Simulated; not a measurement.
**AlAs: single-point calculation**

System: AlAs (F-43m, 2 atoms in the cell).
Method: DFT PBEsol, spin-orbit coupling, plane waves, PAW.

The structure was built on a prototype by a generator; it need not be a known phase.

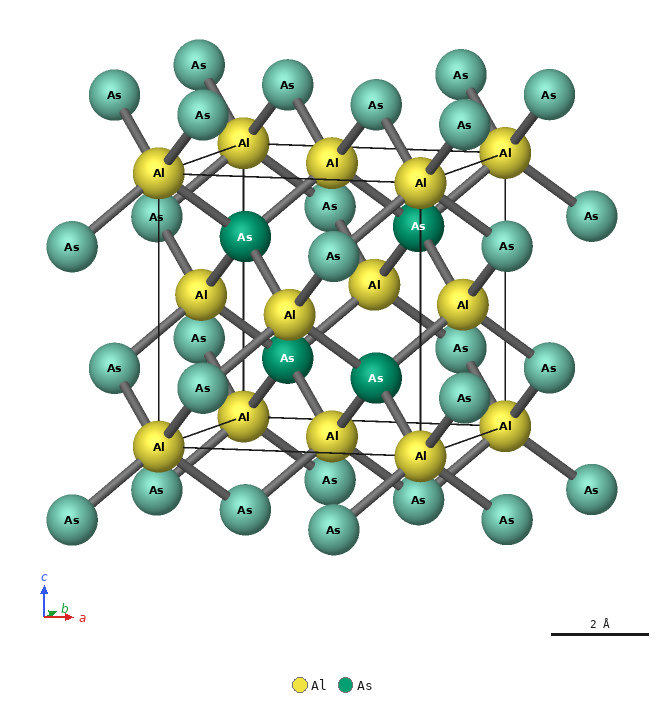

Fig. 1: The structure as given in the input (ball-and-stick view of the cell 4 times as large as that of the calculation, set on its symmetry axes, seen slightly off an axis; neighbours outside the cell are drawn fainter).

Input file:
```yaml
crystal:
  lattice:
    - [0.0, 2.8372982412, 2.8372982412]
    - [2.8372982412, 0.0, 2.8372982412]
    - [2.8372982412, 2.8372982412, 0.0]
  atoms:
    - { symbol: Al, position: [0.0, 0.0, 0.0] }
    - { symbol: As, position: [0.25, 0.25, 0.25] }
basis:
  ecutwfc: 420
kpoints:
  mp_grid: { grid: [8, 8, 8] }
  band_path:
    path:
      - [0.0, 0.0, 0.0]
      - [-0.5, -0.5, 0.0]
      - [-0.375, -0.375, 0.25]
      - [-0.375, 0.0, 0.375]
      - [0.0, 0.0, 0.5]
      - [-0.5, -0.25, 0.25]
      - [0.0, 0.5, 0.5]
    npoints: 1
hamiltonian:
  xc: pbesol
scf:
  occupations: { method: gaussian, width: 0.02 }
  n_extra_bands: 8
output:
  eigenvalues: true
  write_density: true
  write_potential: true
  elf: true
  volumetric_format: npy
magnetization:
  noncollinear: true
  spin_orbit: true
```

Hardware: 1 thread of Intel Xeon @ 2.70GHz, 189 GiB of memory available, shared host.

Launched with:
```bash
dft run input.yaml --threads 1 --pin off --max-ram 2560MiB --backend cpu --events-out ev --progress --plain --runs-dir out
```

Log:
```
scf.n_extra_bands = 8 over 18 filled bands (N_el = 18.0): the run solves 26 bands
Engine: dft, x86_64-unknown-linux-gnu
Pseudopotentials: kind: paw_fr
Pseudopotential: Al, paw_fr, valence charge 3, recommended cutoff 420 eV (normal), Al.paw#standard-fr
Pseudopotential: As, paw_fr, valence charge 15, recommended cutoff 420 eV (normal), As.paw#standard-fr
Functional definition: PBEsol
  exchange = pbesol_x
  correlation = pbesol_c
non-collinear run that drives no moment, with spin-orbit: no starting moment large enough to seed its density (crystal.atoms[].spin), no starting occupations that ask for one, no magnetisation constraint and no magnetic field, so the semilocal B_xc is pinned to zero
Crystal: 2 atoms, lattice volume = 45.682 Å³
Basis set: ecut = 420 eV, 893 PW (Γ)
Bands: 26, of which v1, the nominal top of the filled ones, is band 18 counted from 1 (17 counted from 0)
Symmetry: 24 space group operations + 24 with time reversal
Magnetic group: BNS 216.75 (UNI 1577), of the structure as read, at distance tolerance 3.6e-5 Å
k-points: 29 of 512 (time reversal used)
Projection manifold: j_resolved (fully-relativistic pseudo-atomic orbitals)
Non-local potential: Al, projectors of the file, l = 0: 2, l = 1: 4, l = 2: 2
Non-local potential: As, projectors of the file, l = 0: 2, l = 1: 4, l = 2: 6, l = 3: 2
PAW form: soft (Blöchl's): semilocal exchange-correlation on the pseudo side does not see the compensation charge
PAW frozen core: Al, regenerated for the run's functional, and the local potential with it (the file was generated under x = pbe(κ = 0.804, μ = 0.2195149727645171), c = pbe(β = 0.06672455060314922))
PAW frozen core: As, regenerated for the run's functional, and the local potential with it (the file was generated under x = pbe(κ = 0.804, μ = 0.2195149727645171), c = pbe(β = 0.06672455060314922))
PAW one-centre angular grid: Al, 110 points (default); XC on 64 Gauss nodes
PAW one-centre angular grid: As, 590 points (default); XC on 64 Gauss nodes
Initial density: superposition of atomic densities (chi_scale 0.1, normalization cell, long waves kept (reshape's long-wave potential 0.00 eV rms))
Initial wavefunctions: pseudopotential atomic-orbital guess
Functional: x = pbesol(κ = 0.804, μ = 0.12345679012345678), c = pbesol(β = 0.046)
SCF iter   1: F=—  HF=-5338.737223 eV  |F-HF|=—  |Δ(HF+E_count)|=         —  Δρ=3.60e-2  dr2=6.60e-1  dr2_m=0.00e0 (ungated)  ethr=3.10e-3  |M|=0.00e0 ∫|m|=0.00e0 μB  |m|>n=0.0e0 m-floor=0.0e0 τ_xc=0.0e0  β_m=0.30  ⟨swp⟩=7.6  Hψ=4461  notcnv=0
preconditioner: auto → none  [insulator: Δε(μ)=1.675 eV  Ē_g=10.051 eV  σ=0.020 eV  W_gap=1.00  n_scr=14 (ndim 8)  ℏωp=15.5 eV  f_vac=0.000  D(μ)=0.00/eV (n_scr^D=0)  ε∞_Penn≈3.4]
SCF iter   2: F=—  HF=-5338.617046 eV  |F-HF|=—  |Δ(HF+E_count)|=   1.20e-1  Δρ=2.34e-2  dr2=2.27e-1  dr2_m=0.00e0 (ungated)  ethr=3.10e-3  |M|=0.00e0 ∫|m|=0.00e0 μB  |m|>n=0.0e0 m-floor=0.0e0 τ_xc=0.0e0  β_m=0.50  ⟨swp⟩=2.0  Hψ=1128  notcnv=0  defer=80
SCF iter   3: F=—  HF=-5338.565701 eV  |F-HF|=—  |Δ(HF+E_count)|=   5.13e-2  Δρ=4.73e-3  dr2=6.85e-3  dr2_m=0.00e0 (ungated)  ethr=1.26e-3  |M|=0.00e0 ∫|m|=0.00e0 μB  |m|>n=0.0e0 m-floor=0.0e0 τ_xc=0.0e0  β_m=0.53  ⟨swp⟩=3.0  Hψ=1038  notcnv=0  defer=88
SCF iter   4: F=—  HF=-5338.564308 eV  |F-HF|=—  |Δ(HF+E_count)|=   1.39e-3  Δρ=1.01e-3  dr2=2.54e-4  dr2_m=0.00e0 (ungated)  ethr=3.81e-5  |M|=0.00e0 ∫|m|=0.00e0 μB  |m|>n=0.0e0 m-floor=0.0e0 τ_xc=0.0e0  β_m=0.57  ⟨swp⟩=2.7  Hψ=1317  notcnv=0  defer=88
SCF iter   5: F=—  HF=-5338.564294 eV  |F-HF|=—  |Δ(HF+E_count)|=   1.41e-5  Δρ=1.90e-4  dr2=8.09e-6  dr2_m=0.00e0 (ungated)  ethr=1.41e-6  |M|=0.00e0 ∫|m|=0.00e0 μB  |m|>n=0.0e0 m-floor=0.0e0 τ_xc=0.0e0  β_m=0.67  ⟨swp⟩=2.0  Hψ=932  notcnv=0  defer=88
SCF iter   6: F=—  HF=-5338.564296 eV  |F-HF|=—  |Δ(HF+E_count)|=   2.44e-6  Δρ=2.22e-5  dr2=1.03e-7  dr2_m=0.00e0 (ungated)  ethr=4.50e-8  |M|=0.00e0 ∫|m|=0.00e0 μB  |m|>n=0.0e0 m-floor=0.0e0 τ_xc=0.0e0  β_m=0.83  ⟨swp⟩=2.1  Hψ=880  notcnv=0  defer=88
SCF iter   7: F=-5338.564296 eV  HF=-5338.564296 eV  |F-HF|=2.26e-10  |Δ(HF+E_count)|=   7.26e-8  Δρ=1.38e-6  dr2=6.38e-10  dr2_m=0.00e0 (ungated)  ethr=5.56e-10  |M|=0.00e0 ∫|m|=0.00e0 μB  |m|>n=0.0e0 m-floor=0.0e0 τ_xc=0.0e0  ⟨swp⟩=7.2  Hψ=2638  notcnv=0
SCF 1 converged in 7 iterations: F = -5338.564296 eV  dr2 = 6.38e-10
  greatest PAW one-centre occupation: 0.999 electrons in one spin orbital (limit 2), on the As atom at site 1 (counted from 0), in its partial waves of l = 2
NSCF: frozen V_eff on 7 k-points
SCF converged after 7 iterations
Magnetization: |M| = 0.0000 μB,  M = (+0.0000, +0.0000, +0.0000) μB
Absolute magnetization: 0.0000 μB (∫|m|)
  site 0: m = (+0.0000, +0.0000, +0.0000) μB, |m| = 0.0000 μB  (R = 1.01 Å)
  site 1: m = (+0.0000, +0.0000, +0.0000) μB, |m| = 0.0000 μB  (R = 1.01 Å)
Free energy (F): -5338.564296 eV
Harris-Foulkes:  -5338.564296 eV  (|F-HF|=2.26e-10)
Internal energy: -5338.564296 eV  (E = F + TS)
E sigma→0 (E₀):  -5338.564296 eV
Fermi energy:    6.913987 eV
--- Per-component energies (eV) ---
  E_band       = -269.729391
  E_kinetic    = 126.563711
  E_local      = -2121.775271  (includes V_loc(G=0)·N_el)
  E_nonlocal   = -657.336484
  E_hartree    = 1132.386969
  E_xc         = -117.934437
  E_vxc        = -108.272412  (∫ρ·V_xc dr)
  E_paw        = -2248.662543  (= ΣΔE_a)
  E_vpaw       = 226.317578  (= ΣTr[D̂ρ^β])
  E_aug_tail   = 0.000005  (compensation charges beyond the density's cutoff)
  E_ewald      = -1452.795311
  E_core_change = 0.989066  (= ΣΔE_core)
  E_smearing   = -0.000000  (= −TS)
  E_closure    = 0.000000  (closes the sum)
  Σ components = -5338.564296   (vs F -5338.564296, Δ=0.00e0)
--- Band table (eV; the first three rows and the last of 29) ---
  k-point 0: bands = ["-28.6352", "-28.6352", "-28.6352", "-28.6352", "-27.9122", "-27.9122", "-27.9056", "-27.9056", "-27.9056", "-27.9056", "-5.6516", "-5.6516", "5.9902", "5.9902", "6.2918", "6.2918", "6.2918", "6.2918", "8.1003", "8.1003", "10.4331", "10.4331", "10.4657", "10.4657", "10.4657", "10.4657"]
  k-point 1: bands = ["-28.6352", "-28.6351", "-28.6351", "-28.6351", "-27.9121", "-27.9121", "-27.9056", "-27.9056", "-27.9055", "-27.9055", "-5.5000", "-5.5000", "4.7397", "4.7397", "5.9428", "5.9428", "6.1283", "6.1284", "8.8796", "8.8796", "10.7177", "10.7177", "10.7475", "10.7505", "10.8298", "10.8298"]
  k-point 2: bands = ["-28.6351", "-28.6351", "-28.6348", "-28.6348", "-27.9118", "-27.9118", "-27.9057", "-27.9057", "-27.9052", "-27.9051", "-5.0795", "-5.0795", "2.7983", "2.7983", "5.6263", "5.6263", "5.8078", "5.8080", "8.7204", "8.7204", "11.0532", "11.0532", "11.0824", "11.0868", "12.5268", "12.5268"]
  k-point 28: bands = ["-28.6348", "-28.6346", "-28.6345", "-28.6344", "-27.9113", "-27.9110", "-27.9051", "-27.9051", "-27.9051", "-27.9050", "-3.6755", "-3.6737", "1.0959", "1.1683", "2.9434", "3.0707", "3.3720", "3.3768", "10.4219", "10.4237", "11.7232", "11.8117", "11.8239", "11.8366", "12.1683", "12.1696"]
```

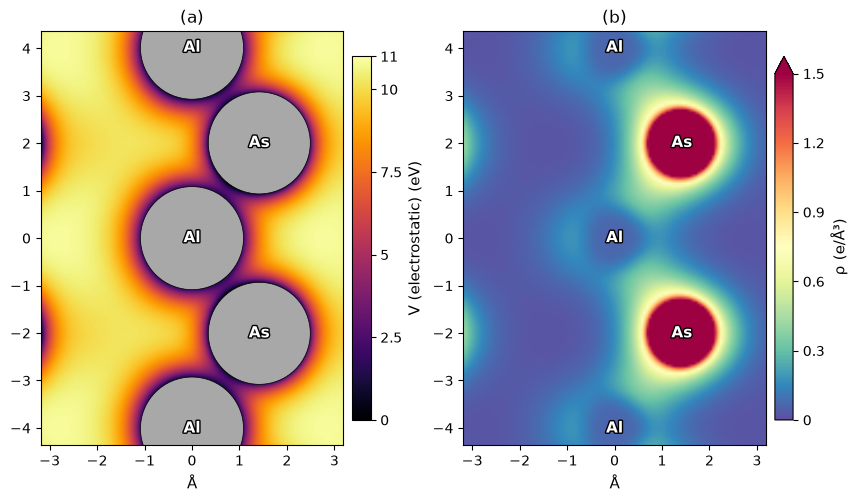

Fig. 2: (a) electrostatic potential (local pseudopotential plus Hartree) felt by an electron; (b) valence charge density (pseudo) on the (101) plane of the conventional cell. Grey discs, where drawn, cover atomic cores. The section cuts through Al and As sites. Al–As (2.46 Å): the density is about 0.47 e/Å³ at the midpoint. Away from the nuclei the density in this plane falls to 0.02 e/Å³ at its lowest. Outside the cores the potential energy rises away from the atoms and is highest about 2.4 Å from the nearest atoms; outside the discs it spans about 11 eV, and its zero is arbitrary. Core electrons are frozen (PAW), so the fields are smoothed inside the atomic spheres.

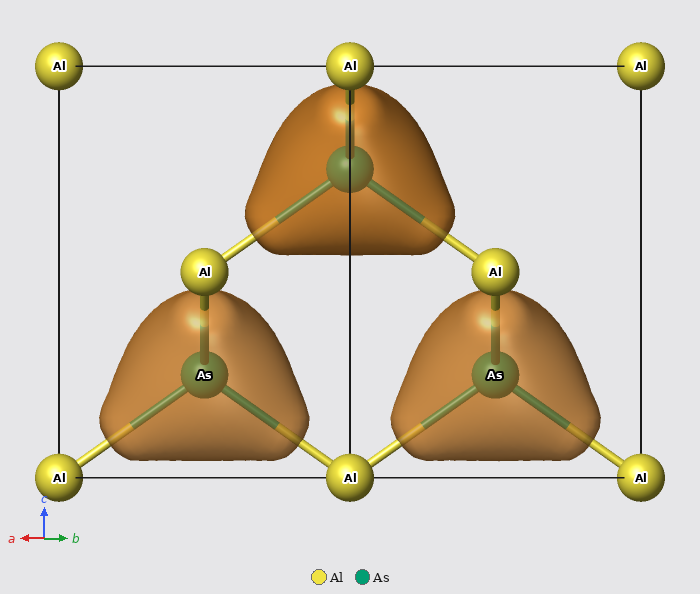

Fig. 3: Isosurface of the valence charge density (pseudo) at 0.3 e/Å³ (orange), seen along [110]. Sticks mark near contacts. The outline is the cell set on symmetry axes. At this value the density breaks into separate islands; it holds about 75 % of the electrons treated as valence. On the grid the lowest density along these lines, outside the cores, is 0.36 e/Å³ (Al–As, 2.46 Å).

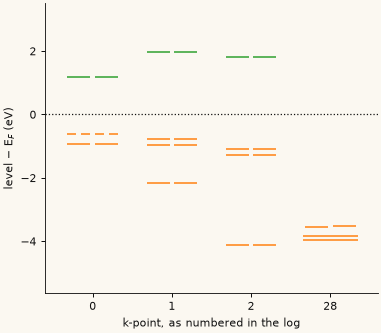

Fig. 4: Kohn–Sham levels near the Fermi level (dotted) at the few k-points that the log prints; levels within 0.02 eV of each other stand side by side. Among these points the highest filled and lowest empty levels are 1.81 eV apart; the gap on the full mesh, 1.24 eV, has an edge at a point that isn't printed.

Key numbers:

- outcome: converged
- space group (tolerance 0.01 Å): F-43m (216)
- electrons treated: 18
- free energy: −5338.5643 eV
- Fermi energy: 6.914 eV
- gap on the k-point mesh: 1.24 eV
- gap on the band path: 1.24 eV
- net moment of the cell: 0.00 μB
- integrated absolute moment: 0.00 μB
- wall time: 12 s
- peak memory: 0.42 GiB
